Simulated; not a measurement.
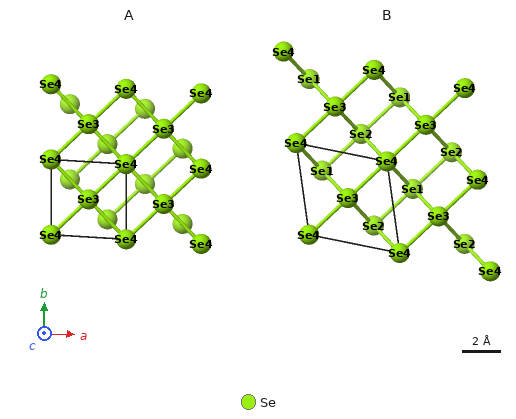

Two geometries of solid Se (a generated structure, set up in Cmme), drawn at one scale. One is the start of a relaxation, the other its converged end. A ball-and-stick model of the cell of the calculation, repeated 2 × 2 × 1 with one cell outlined, seen along the c axis.

All numbers below come from DFT PBE, scalar-relativistic, plane waves, PAW. Settings: plane-wave cutoff 420 eV; k-point mesh 12 × 12 × 8; occupations gaussian; smearing width 0.1 eV; no spin polarisation; cell and atoms relaxed; force threshold 0.01 eV/Å; at most 80 steps.

> Which of the two is the end point?

Structure B is the relaxed one. The largest moves relative to the cell, 0.29 Å, are those of Se1 and Se2. Se1 goes along +c. The drawn cell changes as follows: a = b 3.994 → 4.908 Å (+22.9 %), c 5.646 → 3.991 Å (−29.3 %), γ 93.5° → 109.3°; the volume changes by +0.9 %. Some distances before and after: Se3–Se4 2.909 → 4.003 Å, Se1–Se2 3.023 → 4.003 Å, Se1–Se3 3.546 → 2.827 Å, Se3–Se4 (another image) 2.737 → 2.839 Å. Bond angles that change, for instance: Se2–Se1–Se2 146.6° → 180.0°, Se3–Se1–Se4 62.2° → 90.2°, Se2–Se1–Se3 104.3° → 90.0°. The space group (tolerance 0.01 Å) goes from Cmme (No. 67) to Cmmm (No. 65). The energy falls by 165 meV per atom in 17 accepted moves (19 points after the start). The largest force component goes from 0.0083 to 0.00018 eV/Å. Pressure: 0.35 GPa at the start and 0.00 GPa at the end. At 2 points the geometry stayed and the basis and grid were re-selected for the new cell (energy shift of 14.2 meV per atom at most each time). The run took 16 min on 1 thread of Arm Neoverse V1 (shared host), peak memory 0.74 GiB.
